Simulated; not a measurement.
The input:

```
crystal:
  lattice:
    - [5.5199670788, 2.89e-08, 0.0]
    - [-2.7599835644, 4.7804317039, 0.0]
    - [0.0, 0.0, 7.8924041]
  atoms:
    - { symbol: Mo, position: [0.3333333333, 0.6666666667, 0.0] }
    - { symbol: Mo, position: [0.6666666667, 0.3333333333, 0.0] }
    - { symbol: W, position: [0.0, 0.0, 0.0] }
    - { symbol: S, position: [0.332812, 0.0, 0.198215] }
    - { symbol: S, position: [0.0, 0.332812, 0.198215] }
    - { symbol: S, position: [0.667188, 0.667188, 0.198215] }
    - { symbol: S, position: [0.332812, 0.0, 0.801785] }
    - { symbol: S, position: [0.0, 0.332812, 0.801785] }
    - { symbol: S, position: [0.667188, 0.667188, 0.801785] }
basis:
  ecutwfc: 420
kpoints:
  mp_grid: { grid: [6, 6, 4] }
  band_path:
    path:
      - [[0.0, 0.0, 0.0], [0.5, 0.0, 0.0], [0.33333333, 0.33333333, 0.0], [0.0, 0.0, 0.0], [0.0, 0.0, 0.5], [0.5, 0.0, 0.5], [0.33333333, 0.33333333, 0.5], [0.0, 0.0, 0.5]]
      - [[0.5, 0.0, 0.5], [0.5, 0.0, 0.0]]
      - [[0.33333333, 0.33333333, 0.5], [0.33333333, 0.33333333, 0.0]]
    npoints: 14
hamiltonian:
  xc: lda
scf:
  occupations: { method: gaussian, width: 0.02 }
  n_extra_bands: 22
output:
  forces: true
  stress: true
  eigenvalues: true
  populations: true
  dos: { projected: true, de: 0.02, nscf_kmesh: { grid: [9, 9, 6] } }
  bader: true
  write_density: true
  write_potential: true
  elf: true
  volumetric_format: npy
```

Run as:
```bash
dft run input.yaml --threads 4 --pin off --max-ram 8192MiB --backend cpu --events-out ev --progress --plain --runs-dir out
```

What Bader charges does it give?

The Bader charges are W +1.31 e, Mo +1.16 e and S −0.61 e. Summed over the cell, Mo gives up most (2.3 e) and S takes most (3.6 e). S has the largest basins, 23.8 Å³ on average, and Mo the smallest, 12.9 Å³.

The structure is an invented one, so it need not be a known or stable phase. The atoms aren't at rest in this cell (largest force 0.6 eV/Å), so the relaxed material can differ. The cell is at −6 GPa in this functional. Spin-orbit coupling is left out, which matters for W.

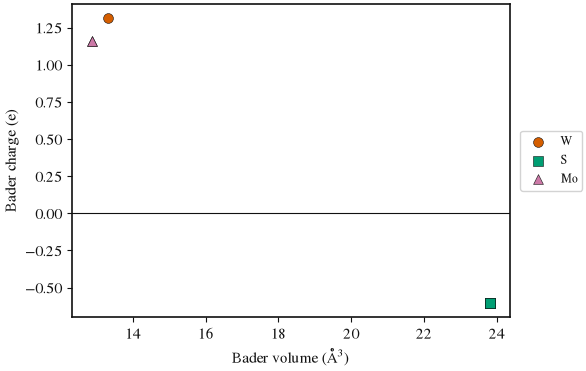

Bader charges of the atoms (positive: electrons lost), against the volumes of their basins.

The LDA single point behind this (9 atoms in its input) took 74 s of wall time on 4 threads of AMD EPYC 7R43 (Zen 3), with a peak memory of 1.2 GiB. The host was shared, so the time is rough. The program was a development build.
